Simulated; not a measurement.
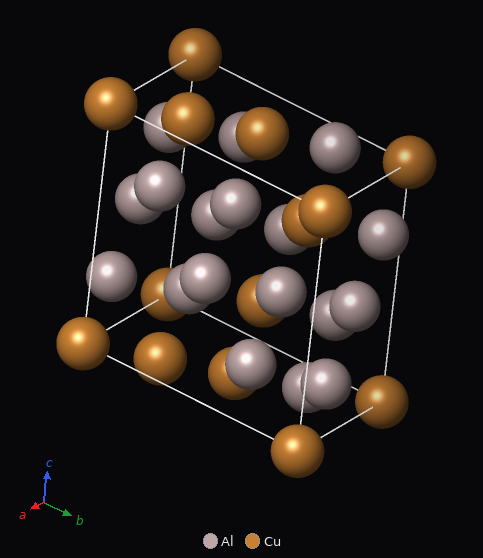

An orthographic spheres-only view of the structure, slightly off an axis. Lines trace the edges of the unit cell.

Al₁₁Cu₅, a = 6.72 Å, b = 6.72 Å, c = 6.74 Å, α = 109.08°, β = 109.09°, γ = 109.57°.

Computational set-up: DFT PBE, scalar-relativistic, plane waves, PAW, a 420 eV plane-wave basis, k-points about 0.19 Å⁻¹ apart, Gaussian smearing of 0.1 eV, no spin polarisation.

Question: How large a gap does the method give, if there is one?

Answer: No gap: in this calculation bands cross the Fermi level.

Question: What is the computed pressure?

Answer: The computed pressure is -0.1 GPa, close to zero.

The model was built from a structure type filled with these elements by a generator (whether the compound takes this form wasn't checked). Earlier steps of the study may have refined or changed the cell and positions. It went into a calculation with the program.

The PBE single point behind this (16 atoms in its input) took 31 s (wall time) on 4 threads of Intel Xeon 6975P-C (Granite Rapids), with a peak memory of 1.6 GiB. The host was shared, so the time is rough. The program was a development build.
